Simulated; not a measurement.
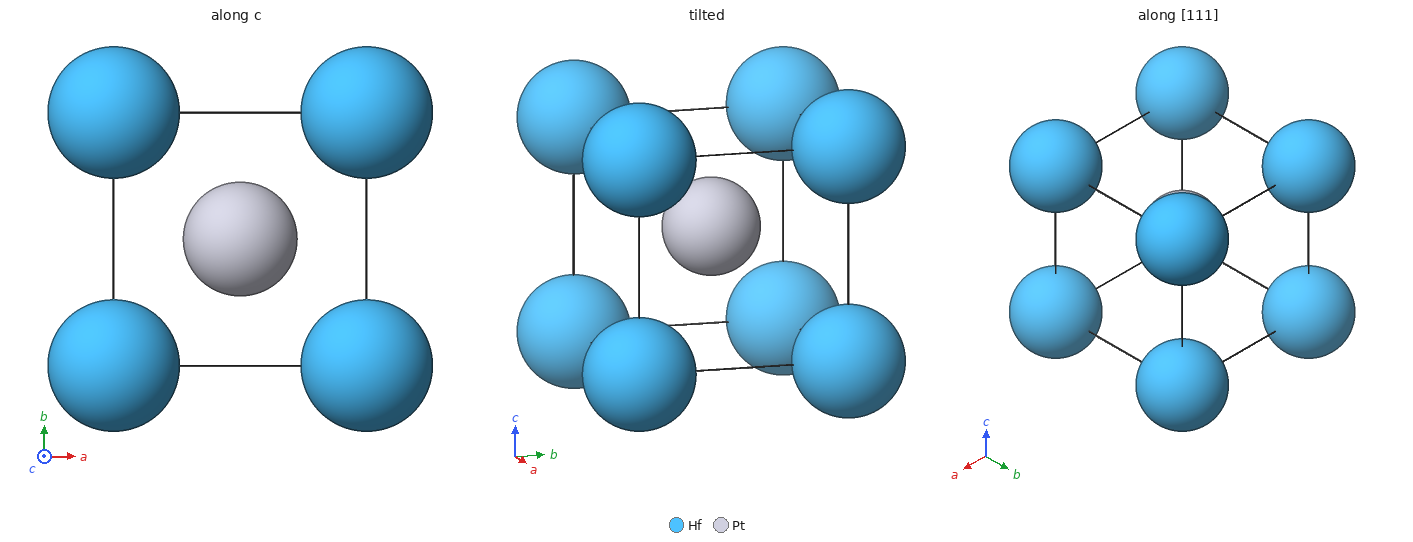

An orthographic spheres-only view of the structure, along the c axis, slightly off an axis and along [111]. Thin lines show the conventional unit cell, with boundary atoms drawn in all their periodic places.

Cell dimensions are a = 3.333 Å, b = 3.333 Å, c = 3.333 Å, α = 90.00°, β = 90.00°, γ = 90.00°.

**Count the atoms and give the formula.**

HfPt. The cell holds 1 Hf, 1 Pt, counting shared atoms by their share.

**Determine the space group.**

P4mm (No. 99), with Hf on 1a and Pt on 1b.

It goes back to a structure type known for this compound. The cell was then strained or its atoms displaced on purpose. A calculation with the program used it as input.

At this level of theory the cell isn't at rest (force components up to 0.7 eV/Å), so its distances can differ from those at equilibrium, the more so the softer the solid.

Run time: the PBE single point behind this (2 atoms in its input) took 6.1 s on 2 threads of Arm Neoverse V2, with a peak memory of 0.42 GiB. The host was shared, so the time is rough. The program was a development build.
